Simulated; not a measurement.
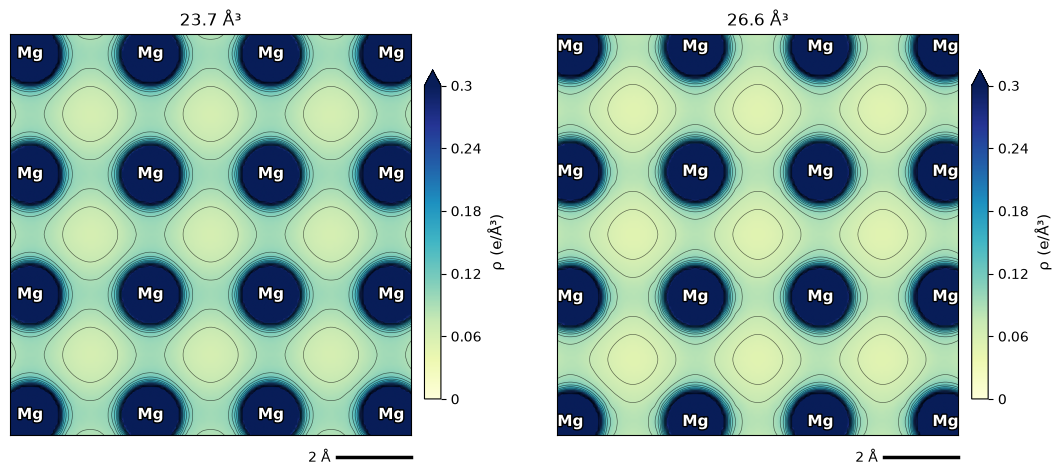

Mg. The valence electron density of cells scaled evenly to different volumes (given per atom above each panel), on the (110) plane of each (indices in the axes of the cell below), at one length scale and on one colour scale.

A generated structure, not necessarily the stable one.

All numbers below come from DFT, BLYP, plane waves (420 eV) with PAW, scalar-relativistic.

The largest cell:

```
Mg
1.0
     0.00000    2.36818    2.36818
     2.36818    0.00000    2.36818
     2.36818    2.36818    0.00000
Mg
1
Direct
  0.00000 0.00000 0.00000
```

| volume (Å³/atom) | Mg–Mg contact in the plane (Å) | ρ at its midpoint (e/Å³) | pressure (GPa) | 
| --- | --- | --- | --- |
| 23.72 | 3.225 | 0.095 | 0.0 | 
| 24.67 | 3.267 | ? | ? | 
| 26.56 | 3.349 | 0.083 | −2.6 | 

> Estimate the missing row, and compare with the calculation.

Over the known rows ln ρ falls by 1.09 per Å of Mg–Mg distance (the line through the two), which gives 0.091 e/Å³ at 3.267 Å; the calculation gives 0.090 e/Å³. For the pressure, a straight line in volume between the neighbouring rows gives −0.9 GPa; the calculation gives −1.1.

Cost: 3 timed runs behind this (BLYP equation of state) took 0.76 to 0.8 s of wall time each, on 2 threads (processor not recorded). The program was a development build.
